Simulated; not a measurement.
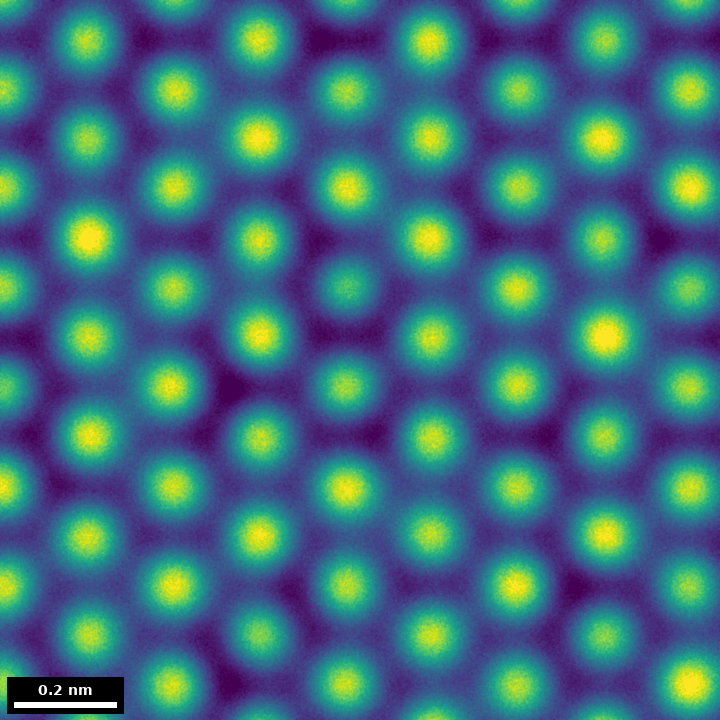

Z-contrast image of KYbO$_{2}$ (R-3m, No. 166). The image is simulated as a sum over atoms of Z^1.7, blurred by a 1.21 Å probe (no channelling). Shot noise and the speckle of an amorphous layer were added. Structure used: the end point of a relaxation at fixed volume with the program, DFT PBEsol, scalar-relativistic, plane waves, PAW; the starting structure was generated, so it need not be a known form of this composition.

```
K Yb O
1.0
     3.34360    0.00000    0.00000
    -1.67180    2.89565    0.00000
     0.00000    0.00000   18.03348
K Yb O
3 3 6
Direct
  0.66667 0.33333 0.83333
  0.33333 0.66667 0.16667
  0.00000 0.00000 0.50000
  0.00000 0.00000 0.00000
  0.66667 0.33333 0.33333
  0.33333 0.66667 0.66667
  0.33333 0.66667 0.93711
  0.00000 0.00000 0.72956
  0.00000 0.00000 0.27044
  0.66667 0.33333 0.06289
  0.66667 0.33333 0.60378
  0.33333 0.66667 0.39622
```

Q: Along which zone axis is the crystal seen: [210], [131] or [001]? (Directions equivalent by symmetry count as one.)

A: [001]. The projected cells are 1.67 × 6.01 Å, 90° for [210]; 1.05 × 2.77 Å, 95° for [131]; 1.93 × 1.93 Å, 120° for [001], and the image repeats as the [001] one does.

The PBEsol fixed-volume relaxation behind this (4 atoms in its input) took 57 s (wall time) on 4 threads (processor not recorded). The program was a development build.
